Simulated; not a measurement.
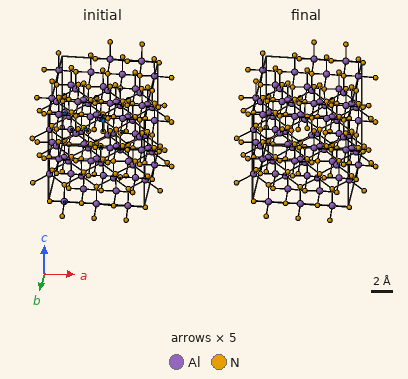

The structure of a defect cell of composition Al₄₇N₄₉ before (left) and after (right) a relaxation, at one scale. The blue arrows give the displacements, 5 times their true length.

A ball-and-stick model of the cell of the calculation (origin shifted), seen from a free direction.

Theory: DFT, PBEsol, PAW, plane waves. Settings: plane-wave cutoff 420 eV; k-point mesh 1 × 1 × 1; mesh shifted by (0.25, 0.25, 0.25); no spin polarisation; atoms relaxed in a fixed cell; force threshold 0.03 eV/Å; at most 80 steps.

> Summarise the run.

After 8 geometry steps the energy has fallen by 1.691 eV per cell of the calculation. The largest force component goes from 1.6 to 0.0085 eV/Å. An N atom moves most: 0.34 Å along +c. By element the largest moves are N 0.34 Å, Al 0.09 Å. The cell stays as it was. Among the contacts that change: N–N 1.898 → 1.333 Å, Al–N 1.890 → 2.028 Å, Al–N 1.964 → 1.837 Å, Al–N 1.932 → 2.041 Å. New near contacts form, among them: N–N (1.90 → 1.33 Å). Among the angles between lasting bonds that change: Al–N–Al 108.0° → 117.2°, Al–N–Al 110.6° → 117.5°, N–Al–N 107.5° → 114.3°. Cost: 5.8 s on 1 × NVIDIA GB200 with 8 threads of Arm Neoverse-V2, peak memory 1.9 GiB.
